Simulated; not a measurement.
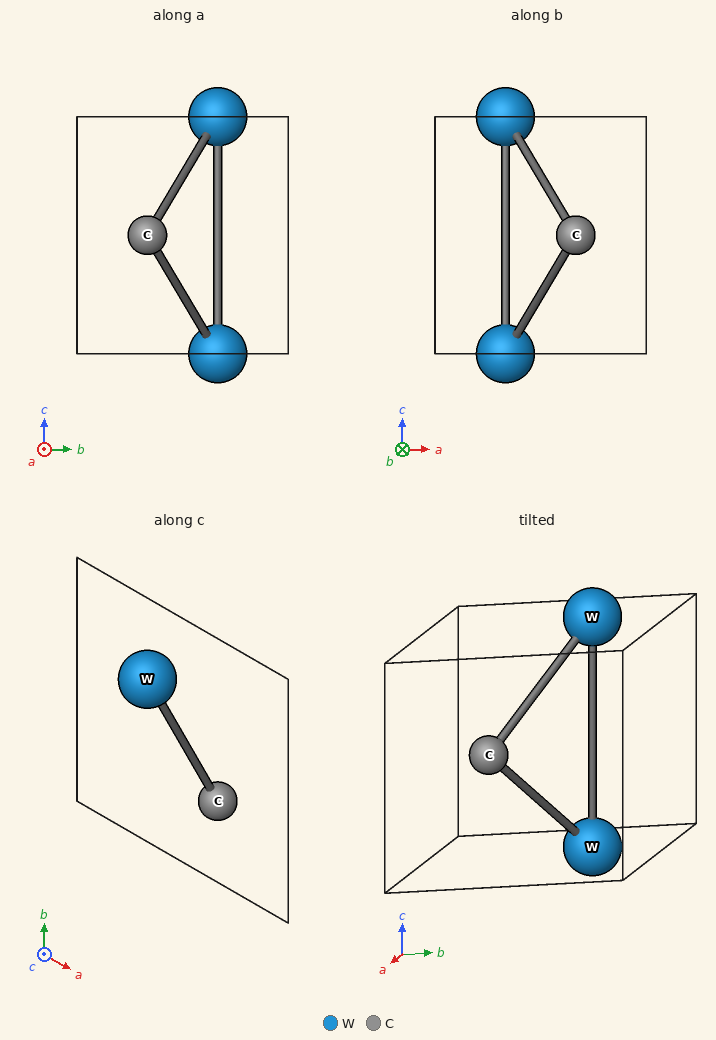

Crystal structure, ball-and-stick style, seen along the a axis, along the b axis, along the c axis and slightly off an axis. The outline marks the conventional unit cell.

Lattice parameters: a = 2.923 Å, b = 2.923 Å, c = 2.844 Å, α = 90.00°, β = 90.00°, γ = 120.00°.

Set out the cell and atoms as a table of Wyckoff sites.

Space group P-6m2 (No. 187).
```tsv
atom	site	x	y	z
W	1c	0.3333	0.6667	0.0000
C	1f	0.6667	0.3333	0.5000
```

It goes back to a structure type filled with these elements by a generator (whether the compound takes this form wasn't checked). What is shown is the relaxed result from DFT PBE, scalar-relativistic, plane waves, PAW.

Time and hardware: the PBE cell relaxation behind this took 2.2 min of wall time on one thread of Intel Xeon Platinum 8488C (Sapphire Rapids). Shared host; development build.
